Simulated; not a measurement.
Run report: BP, elastic-constant calculation (part 2 of 2)

Continued. System: BP (2 atoms in the cell). Method: DFT LDA, scalar-relativistic, plane waves, PAW, no spin polarisation; cutoff 420 eV, 16×16×16 k-mesh, Fermi–Dirac smearing of 0.15 eV. It belongs to a series of runs on one base structure; here: elastic constants, atoms relaxed.

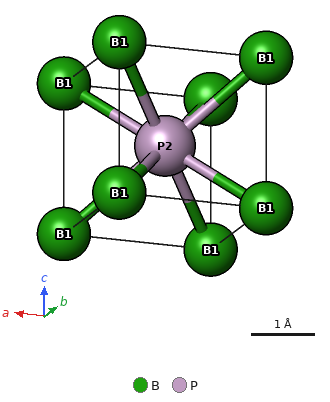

**Figure 1.** The structure (ball-and-stick view of the cell of the calculation, seen at an oblique angle; atoms are numbered from 1 in the order of the input).

## Log, continued
```
SCF iter   1: F=—  HF=-872.707042 eV  |F-HF|=—  |Δ(HF+E_count)|=         —  Δρ=2.84e-6  dr2=5.15e-10  ethr=1.00e-12  ⟨swp⟩=7.9  Hψ=50641  notcnv=0  defer=207
preconditioner: auto → none  [metal: Δε(μ)=0.002 eV  Ē_g=18.955 eV  σ=0.150 eV  W_gap=0.00  n_scr=0 (ndim 8)  ℏωp=26.2 eV  f_vac=0.000  D(μ)=0.67/eV (n_scr^D=6)]
SCF iter   2: F=—  HF=-872.707042 eV  |F-HF|=—  |Δ(HF+E_count)|=  6.45e-11  Δρ=1.33e-6  dr2=1.08e-10  ethr=1.00e-12  ⟨swp⟩=1.0  Hψ=13143  notcnv=0  defer=206
SCF iter   3: F=—  HF=-872.707042 eV  |F-HF|=—  |Δ(HF+E_count)|=  1.24e-11  Δρ=1.02e-7  dr2=2.02e-12  ethr=1.00e-12  ⟨swp⟩=1.0  Hψ=6695  notcnv=0  defer=206
SCF iter   4: F=-872.707042 eV  HF=-872.707042 eV  |F-HF|=0.00e0  |Δ(HF+E_count)|=  1.36e-12  Δρ=2.44e-8  dr2=3.13e-14  ethr=1.00e-12  ⟨swp⟩=2.8  Hψ=22778  notcnv=0
SCF 8 converged in 4 iterations: F = -872.707042 eV  dr2 = 3.13e-14
SCF iter   1: F=—  HF=-872.707042 eV  |F-HF|=—  |Δ(HF+E_count)|=         —  Δρ=2.84e-6  dr2=5.16e-10  ethr=1.00e-12  ⟨swp⟩=8.3  Hψ=52739  notcnv=0  defer=254
SCF iter   2: F=—  HF=-872.707042 eV  |F-HF|=—  |Δ(HF+E_count)|=  6.53e-11  Δρ=1.33e-6  dr2=1.08e-10  ethr=1.00e-12  ⟨swp⟩=1.0  Hψ=13143  notcnv=0  defer=253
SCF iter   3: F=—  HF=-872.707042 eV  |F-HF|=—  |Δ(HF+E_count)|=  1.31e-11  Δρ=1.05e-7  dr2=2.16e-12  ethr=1.00e-12  ⟨swp⟩=1.0  Hψ=6695  notcnv=0  defer=253
SCF iter   4: F=-872.707042 eV  HF=-872.707042 eV  |F-HF|=2.27e-13  |Δ(HF+E_count)|=  5.68e-13  Δρ=2.44e-8  dr2=3.09e-14  ethr=1.00e-12  ⟨swp⟩=2.8  Hψ=22780  notcnv=0
SCF 9 converged in 4 iterations: F = -872.707042 eV  dr2 = 3.09e-14
SCF converged after 8 iterations
Free energy (F): -872.707001 eV
Harris-Foulkes:  -872.707001 eV  (|F-HF|=2.27e-13)
Internal energy: -872.656719 eV  (E = F + TS)
E sigma→0 (E₀):  -872.681860 eV
Entropy (-TS):   -0.050282 eV (-25.141 meV/atom)
Fermi energy:    15.925188 eV
--- Per-component energies (eV) ---
  E_band       = 66.389003
  E_kinetic    = 129.079545
  E_local      = 3.239466  (includes V_loc(G=0)·N_el)
  E_nonlocal   = 47.985828
  E_hartree    = 1.140454
  E_xc         = -97.759406
  E_vxc        = -104.967122  (∫ρ·V_xc dr)
  E_paw        = -612.413153  (= ΣΔE_a)
  E_vpaw       = -11.229624  (= ΣTr[D̂ρ^β])
  E_aug_tail   = 0.000001  (compensation charges beyond the density's cutoff)
  E_ewald      = -344.092640
  E_core_change = 0.163186  (= ΣΔE_core)
  E_smearing   = -0.050282  (= −TS)
  E_closure    = 0.000000  (closes the sum)
  Σ components = -872.707001   (vs F -872.707001, Δ=0.00e0)
--- Forces (eV/Å), atoms counted from 1 ---
  atom   1  B     -0.00000000     0.00000000     0.00000000
  atom   2  P      0.00000000     0.00000000     0.00000000
  max |Σ_I F_I| component: 1.44e-30 eV/Å
--- Stress (GPa, compression-positive) ---
       38.746654       0.000000       0.000000
        0.000000      38.746654       0.000000
        0.000000       0.000000      38.746654
  P = ⅓ Tr σ = 38.7467 GPa (387.467 kbar)
--- Band table (eV; the first three rows and the last of 165) ---
  k-point 0: bands = ["-3.8083", "14.5037", "14.5037", "14.5037", "19.5367", "19.5367", "20.9735", "29.4266", "29.4266", "29.4266", "35.0926", "35.0926"]
  k-point 1: bands = ["-3.7265", "13.5884", "14.5819", "14.5819", "19.6175", "20.2521", "21.3247", "29.0549", "29.0549", "29.2777", "35.1547", "35.1677"]
  k-point 2: bands = ["-3.4814", "11.7926", "14.8163", "14.8163", "19.8581", "20.7747", "23.0265", "28.0743", "28.0743", "28.8940", "35.3372", "35.3710"]
  k-point 164: bands = ["11.3032", "11.3032", "11.3032", "11.4391", "11.4391", "11.4391", "11.6707", "15.2738", "39.4938", "39.4938", "39.4938", "42.8242"]
--- Elastic constants: 2 strain directions × 4 members + reference (group order 48) ---
  dense FFT box of the reference and of every strained cell: 18×18×18
  strains applied: 11, 23; error gains: componentwise 1.00 (the most a stress slope's error grows in a printed constant), spectral 1.73 (1 for all six strains in a standard setting)
  C = ∂σ_k/∂η_j (tension-positive GPa; Voigt order 11 22 33 23 13 12):
       199.804    333.807    333.807     -0.000     -0.000     -0.000
       333.807    199.804    333.807     -0.000     -0.000     -0.000
       333.807    333.807    199.804     -0.000     -0.000     -0.000
         0.000      0.000     -0.000    -49.829     -0.000     -0.000
        -0.000     -0.000      0.000      0.000    -49.829      0.000
         0.000     -0.000     -0.000     -0.000     -0.000    -49.829
  reference stress σ⁰ (GPa):    -38.747    -38.747    -38.747     -0.000     -0.000     -0.000
  C* (energy form; C + prestress term) asymmetry max|C*_kj − C*_jk| = 1.705e-13 GPa — a small one proves nothing (zero by symmetry where the batch's group is 432, −43m or m−3m); a large one is finite-difference/SCF noise where every solve meets its electron count
  moduli (Voigt/Reuss/Hill, GPa): K = 289.14/289.14/289.14   G = -56.70/-55.52/-56.11   E = -179.97   ν = 0.604
  mechanically stable: NO (min eigenvalue of sym C = -134.00 GPa)
  strain η (Voigt 11):  stress-route row diagonal C_11 = 199.80 GPa, energy-path curvature d²(F+E_count+ΔE)/dδ²/Ω₀ = 199.64 GPa
    cells at ±δ against ±2δ: C11 200.84 and 203.93 GPa, apart by 0.93 % of the column's largest entry
         δ    σ_11 (GPa)             F (eV)   n_scf  n_hpsi   n_pw
    -1.000e-2     -40.4970        -872.6673062       7   73966    320   relax 0 steps, max|allowed force component| 0.00e0 eV/Å
    -5.000e-3     -39.6710        -872.6873707       5   63058    320   relax 0 steps, max|allowed force component| 6.16e-33 eV/Å
     5.000e-3     -37.6627        -872.7261341       5   64552    324   relax 0 steps, max|allowed force component| 4.93e-31 eV/Å
     1.000e-2     -36.4185        -872.7446754       6   67668    326   relax 0 steps, max|allowed force component| 3.33e-31 eV/Å
  strain η (Voigt 23):  stress-route row diagonal C_44 = -49.83 GPa, energy-path curvature d²(F+E_count+ΔE)/dδ²/Ω₀ = -30.65 GPa
    cells at ±δ against ±2δ: C44 -48.83 and -45.82 GPa, apart by 6.03 % of the column's largest entry
         δ    σ_23 (GPa)             F (eV)   n_scf  n_hpsi   n_pw
    -1.000e-2       0.4582        -872.7071475       7  118724    322   relax 0 steps, max|allowed force component| 9.86e-32 eV/Å
    -5.000e-3       0.2441        -872.7070421       4  103197    322   relax 0 steps, max|allowed force component| 2.96e-31 eV/Å
     5.000e-3      -0.2441        -872.7070421       4  101109    322   relax 0 steps, max|allowed force component| 2.10e-31 eV/Å
     1.000e-2      -0.4582        -872.7071475       5  106176    322   relax 0 steps, max|allowed force component| 1.97e-31 eV/Å
```

## File elastic.tsv
```
# convention: tension-positive GPa; Voigt order 11 22 33 23 13 12; engineering shear strains; stresses and constants hold the Pulay correction, whose part of sigma0, of c and of each member's stress the lines and columns named pulay_correction_..._gpa give (of c_energy it is that of c and, on the columns of strains 1 to 3, that of sigma0; of a layer's constants it is that of c in the plane, times a tenth of its plane spacing in ang); where a line pulay_correction_withheld stands none holds it
# sigma0_gpa = -3.8746653622e1 -3.8746653622e1 -3.8746653622e1 -0.0000000000e0 -1.1117333679e-15 -1.1117333679e-15
# pulay_correction_sigma0_gpa = -1.7548421285e-1 -1.7548421285e-1 -1.7548421285e-1 -0.0000000000e0 -0.0000000000e0 -3.6189237235e-19
# c_energy_asymmetry_gpa = 1.7053025658e-13
# group_order = 48
# error_gain_componentwise = 1.0000000000e0	error_gain_spectral = 1.7320508076e0
# k_voigt_gpa = 2.8913906054e2	k_reuss_gpa = 2.8913906054e2	k_hill_gpa = 2.8913906054e2
# g_voigt_gpa = -5.6697681810e1	g_reuss_gpa = -5.5520647865e1	g_hill_gpa = -5.6109164837e1
# youngs_gpa = -1.7996883780e2	poisson = 6.0373834045e-1
# min_eigenvalue_gpa = -1.3400279487e2	stable = false
# k	c_k1_gpa	c_k2_gpa	c_k3_gpa	c_k4_gpa	c_k5_gpa	c_k6_gpa	c_energy_k1_gpa	c_energy_k2_gpa	c_energy_k3_gpa	c_energy_k4_gpa	c_energy_k5_gpa	c_energy_k6_gpa	pulay_correction_c_k1_gpa	pulay_correction_c_k2_gpa	pulay_correction_c_k3_gpa	pulay_correction_c_k4_gpa	pulay_correction_c_k5_gpa	pulay_correction_c_k6_gpa
1	1.9980386396e2	3.3380665883e2	3.3380665883e2	-1.5214481966e-61	-1.2343454206e-29	-1.2343454206e-29	1.6105721034e2	2.9506000521e2	2.9506000521e2	-1.5214481966e-61	-1.2343454206e-29	-1.2343454206e-29	3.1791898094e-1	4.0647715108e-1	4.0647715108e-1	-1.8526710361e-64	-1.5030653126e-32	-1.5030653126e-32
2	3.3380665883e2	1.9980386396e2	3.3380665883e2	-1.2160643686e-61	-1.2343454206e-29	-7.3883182965e-30	2.9506000521e2	1.6105721034e2	2.9506000521e2	-1.2160643686e-61	-1.2343454206e-29	-7.3883182965e-30	4.0647715108e-1	3.1791898094e-1	4.0647715108e-1	-1.6508526111e-64	-1.5030653126e-32	-1.1755961957e-32
3	3.3380665883e2	3.3380665883e2	1.9980386396e2	-1.2160643686e-61	-7.3883182965e-30	-1.2343454206e-29	2.9506000521e2	2.9506000521e2	1.6105721034e2	-1.2160643686e-61	-7.3883182965e-30	-1.2343454206e-29	4.0647715108e-1	4.0647715108e-1	3.1791898094e-1	-1.6508526111e-64	-1.1755961957e-32	-1.5030653126e-32
4	5.3965210613e-61	1.9123964159e-61	-7.2969633733e-30	-4.9828538060e1	-1.2928866559e-29	-3.0709207531e-31	5.3965210613e-61	1.9123964159e-61	-7.2969633733e-30	-4.9828538060e1	-1.2928866559e-29	-3.0709207531e-31	1.7105694145e-49	-1.2368758839e-64	7.7037197775e-34	8.4409307671e-2	5.1424443889e-33	2.8313284556e-33
5	-1.3626727454e-61	-4.5422424847e-62	1.8425524519e-30	1.2314682408e-29	-4.9828538060e1	7.5895089938e-62	-1.1117333679e-15	-1.1117333679e-15	-1.1117333679e-15	1.2314682408e-29	-4.9828538060e1	7.5895089938e-62	-2.2495113358e-64	-8.2252279173e-65	3.0417006880e-33	-4.8723913220e-33	8.4409307671e-2	1.9656543066e-34
6	8.9923659611e-29	-8.8081107159e-29	-2.8025969286e-45	-3.0709207531e-31	-1.8926010353e-63	-4.9828538060e1	-1.1117333679e-15	-1.1117333679e-15	-1.1117333679e-15	-3.0709207531e-31	-1.8926010353e-63	-4.9828538060e1	-4.6115131736e-32	4.2993856602e-32	5.1317082434e-49	5.2021252233e-34	3.2060571975e-66	8.4409307671e-2
```

This output came from the following input.

## Input file
```yaml
crystal:
  lattice:
    - [2.5219, 0.0, 0.0]
    - [0.0, 2.5219, 0.0]
    - [0.0, 0.0, 2.5219]
  atoms:
    - { symbol: B, position: [0.0, 0.0, 0.0] }
    - { symbol: P, position: [0.5, 0.5, 0.5] }
basis:
  ecutwfc: 420
kpoints:
  mp_grid: { grid: [16, 16, 16] }
hamiltonian:
  xc: lda
scf:
  occupations: { method: fermi_dirac, width: 0.15 }
output:
  forces: true
  stress: true
  eigenvalues: true
elastic:
  mode: relaxed_ion
  amplitude: 0.005
```

Run as:
```bash
dft run input.yaml --threads 1 --pin off --max-ram 2560MiB --backend cpu --events-out ev --progress --plain --runs-dir out
```

## Results in brief

- outcome: converged
- space group (tolerance 0.01 Å): Pm-3m (221)
- electrons treated: 8
- free energy: −872.7070 eV
- Fermi energy: 15.925 eV
- gap on the k-point mesh: none (metallic)
- pressure: 38.75 GPa
- bulk modulus (Hill): 289.1 GPa
- shear modulus (Hill): −56.1 GPa
- largest force (length of the vector): under 0.001 eV/Å
- elastic stability: unstable
- hardware: 1 thread of Intel Xeon @ 2.50GHz (Skylake/Cascade Lake), 189 GiB of memory available, shared host
- wall time: 90 s
- peak memory: 0.44 GiB

## Remarks

Results are sensitive to the k-point mesh. The cell is under a pressure of 39 GPa at this level, so it is not at its volume of zero pressure.
